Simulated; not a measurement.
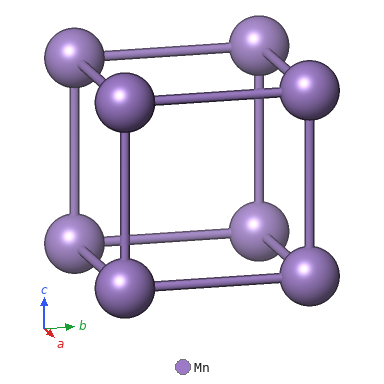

System: Mn, space group Pm-3m (No. 221). The picture shows the conventional cell.

The given structure:
```
CELL_PARAMETERS angstrom
0.00000 2.41224 2.41224
2.41224 0.00000 2.41224
2.41224 2.41224 0.00000
ATOMIC_POSITIONS crystal
Mn 0.00000 0.00000 0.00000
Mn 0.50000 0.50000 0.50000
```

One of the inputs:
```
crystal:
  lattice:
    - [0.0, 2.3796365277, 2.3796365277]
    - [2.3796365277, 0.0, 2.3796365277]
    - [2.3796365277, 2.3796365277, 0.0]
  atoms:
    - { symbol: Mn, position: [0.0, 0.0, 0.0], spin: 2.479 }
    - { symbol: Mn, position: [0.5, 0.5, 0.5], spin: -2.479 }
hamiltonian:
  xc: revpbe
  pseudopotentials:
    kind: paw
    paw:
      Mn: "pseudopotentials/Mn.paw"
basis:
  ecutwfc: 420
  fft_grid_basis: typed
kpoints:
  mp_grid: { grid: [13, 13, 13], shift: [0, 0, 0] }
magnetization:
  spin_polarized: true
scf:
  occupations: { method: fermi_dirac, width: 0.05 }
  lower_state_search: "off"
output:
  stress: true
```

Method: plane-wave DFT, scalar-relativistic PAW made under PBE with cores redone for the functional, no dispersion; the given relaxed cell is scaled uniformly, energy at zero smearing counts from the unscaled cell, pressure at the given Fermi-Dirac smearing is positive in compression. Level: revPBE, spin-polarised. The state reached is antiferromagnetic.

wave cutoff 420 eV; smearing width 0.05 eV; k mesh 13×13×13.

V(given) is 14.04 Å³/atom.

What does the calculation give for the energy change per atom against V/V(given)? The V/V(given) takes the values 0.88, 0.92, 0.96, 1.00, 1.04, 1.08, 1.12.

A third-order Birch–Murnaghan fit gives V0 = 14.06 Å³/atom, B0 = 75.3 GPa. The energy change per atom is 68.16 meV at V/V(given) 0.88 and 34.40 meV at 1.12; the lowest computed point is at V/V(given) 1.00 (0.00 meV).

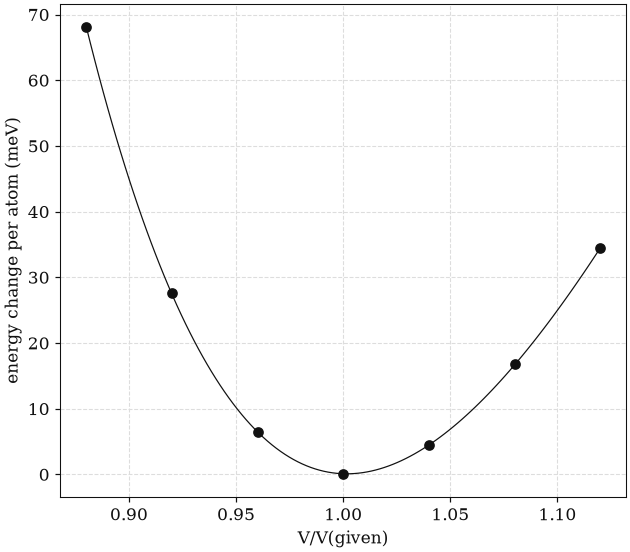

Limits of the calculation: search for a lower magnetic state is off.

Time and hardware: 7 timed runs behind this (revPBE equation of state; inputs of 2 atoms) needed 1.7 to 2.2 s of wall time each (median 1.9 s), on 2 threads of Intel Xeon Platinum 8375C (Ice Lake). The hosts were shared with other jobs. The program was a development build.
